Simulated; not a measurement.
C2H3O2···C3H3N (charge −1)

Input

```
crystal:
  periodic: [false, false, false]
  atoms:
    - {symbol: C, position_ang: [0.041792, -0.588346, -2.122749]}
    - {symbol: C, position_ang: [0.354512, 0.910239, -1.937633]}
    - {symbol: O, position_ang: [-0.156499, 1.438190, -0.912701]}
    - {symbol: O, position_ang: [1.065426, 1.454141, -2.796565]}
    - {symbol: H, position_ang: [0.523073, -0.988722, -3.016606]}
    - {symbol: H, position_ang: [-1.040903, -0.730006, -2.195657]}
    - {symbol: H, position_ang: [0.378758, -1.150032, -1.245355]}
    - {symbol: C, position_ang: [0.836643, 0.189987, 2.137510]}
    - {symbol: C, position_ang: [-0.384523, 0.091925, 1.615725]}
    - {symbol: C, position_ang: [-1.438244, -0.555527, 2.317175]}
    - {symbol: N, position_ang: [-2.309297, -1.075405, 2.868971]}
    - {symbol: H, position_ang: [1.091658, -0.213549, 3.112168]}
    - {symbol: H, position_ang: [1.608453, 0.693428, 1.566618]}
    - {symbol: H, position_ang: [-0.570950, 0.523779, 0.609101]}
basis:
  gaussian: {orbitals: "def2-TZVPPD.json"}
total_charge: -1
hamiltonian: {xc: pbe0, dispersion: d4}
output: {orbitals: {seedname: orbitals}}
```

Command:

```sh
dft run in.yaml --threads 2 --pin off --events-out ev --progress --plain --max-ram 22528MiB --backend cuda --devices 0, --max-vram 18GiB
```

Geometry: PBE0-D4/def2-TZVPD.

Method: RKS PBE0-D4/def2-TZVPPD.

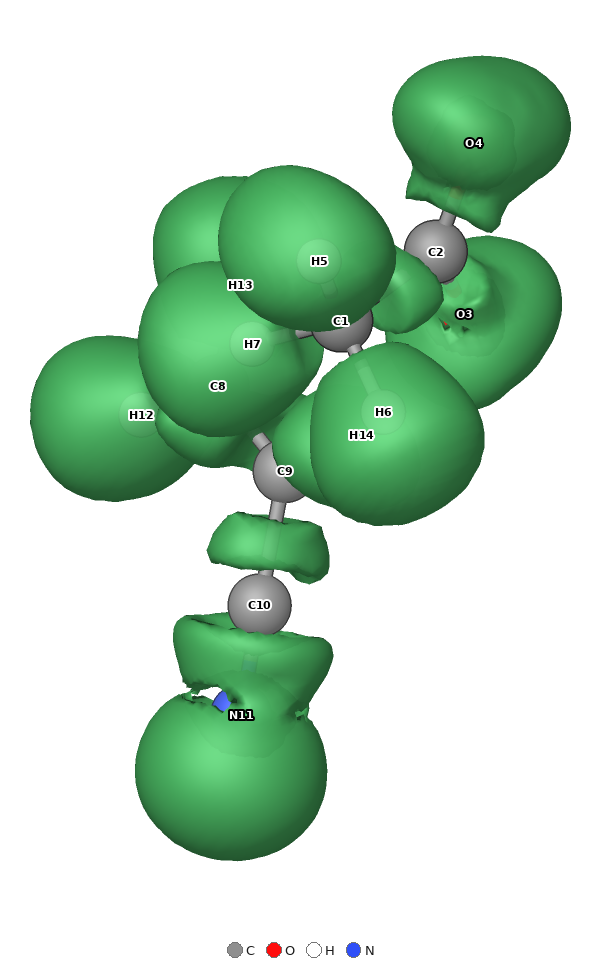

Figure 1. Isosurface of the ELF at 0.75 (green), seen at an oblique angle. Only the valence region is drawn (cores and ρ < 0.01 e/Å³ removed).

Q: What do the ELF domains correspond to?

A: The surface consists of three regions between bonded C–C atoms (shared pairs), six regions around hydrogen nuclei, one region on N in which the atom's valence shell and bonds are merged and two regions on O in which the atom's valence shell and bonds are merged.


O3···H14 (1.82 Å): the ELF dips to about 0.15 between them. C–N (1.15 Å): the ELF peaks at about 0.85 between the atoms (a multiple bond).

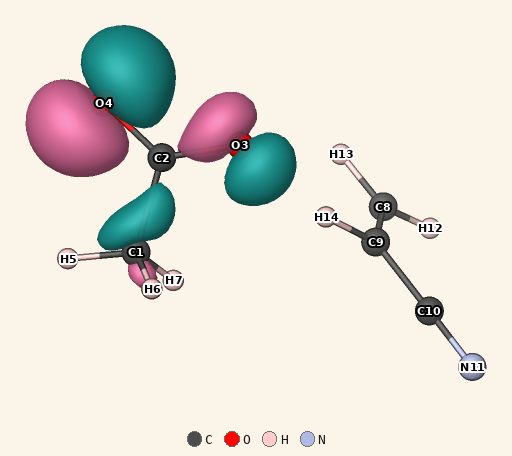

Figure 2. The HOMO at ±0.15 Å⁻³ᐟ² (teal and pink are the two phases), seen at a tilt.

Q: Describe this orbital and give its energy.

A: Its weight (Hirshfeld) is mainly on O4 (about 65 %), O3 (about 15 %) and C2 (about 10 %); largely a lone pair of O4. Its energy is −2.01 eV.

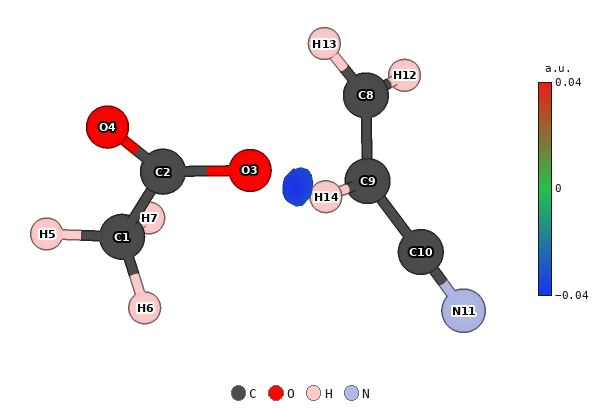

Figure 3. Non-covalent interaction (NCI) plot: the surface where the reduced density gradient is 0.4, for densities under 0.05 a.u., coloured by sign(λ₂)ρ; seen at an oblique angle.

Q: Which non-covalent interactions does the plot reveal?

A: H14···O3 (1.8 Å): an attractive contact (blue).

Time and hardware: the PBE0-D4/def2-TZVPPD run behind this (14 atoms in its input) took 3.3 s of wall time on one NVIDIA H100 GPU, with 2 threads of AMD EPYC 7R13. The host and GPU were shared, so the time is rough. The program was a development build.
